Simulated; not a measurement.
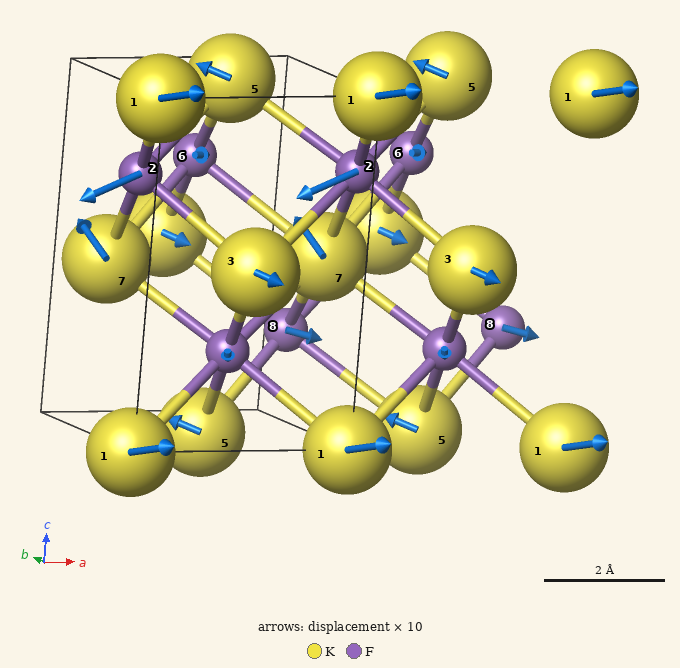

This is a relaxation of crystalline KF (built on the rocksalt type). The starting structure is drawn; blue arrows show the displacements (the part carried along by the change of the cell is left out), magnified 10 times.

Style: ball-and-stick. Shown: the cell of the calculation, reduced to other axes, repeated 2 × 1 × 1 with one cell outlined, slightly off an axis. Lengths and directions refer to the drawn axes.

Case: shaken.

These are results of DFT, PBEsol, plane waves, PAW, not measurements. Set-up: plane-wave cutoff 420 eV; k-point mesh 6 × 6 × 6; occupations fermi dirac; smearing width 0.05 eV; no spin polarisation; cell and atoms relaxed; force threshold 0.01 eV/Å; at most 120 steps.

> What happened in the run?

Over 4 accepted moves (6 points after the start) the energy falls by 97.1 meV per cell of the calculation. The largest force component goes from 0.39 to under 0.0001 eV/Å. The pressure goes from 0.54 to 0.01 GPa. At 2 points the geometry stayed and the basis and grid were re-selected for the new cell (energy shift of 2.9 meV per cell of the calculation at most each time). The largest moves relative to the cell, 0.12 Å, are those of K and F atoms. By element the largest moves are F 0.12 Å, K 0.12 Å. Cell: a 3.720 → 3.751 Å (+0.8 %), b 6.467 → 6.498 Å (+0.5 %), c 6.506 → 6.500 Å (−0.1 %), α 108.8° → 109.5°, β 90.6° → 90.0°, γ 90.5° → 90.0°. Volume +0.8 %. Near-neighbour distances that change, for instance: K–K 3.576 → 3.751 Å, F–K 2.790 → 2.653 Å, F–K 2.529 → 2.653 Å, F–K 2.748 → 2.653 Å. Bond angles that change, for instance: K–F–K 173.6° → 180.0°, F–K–F 174.1° → 180.0°, F–K–F 95.6° → 90.0°. The space group (tolerance 0.01 Å) goes from P1 (No. 1) to Fm-3m (No. 225). The run took 3.1 min on 2 threads of Arm Neoverse V1, with other jobs on the host, peak memory 0.72 GiB.
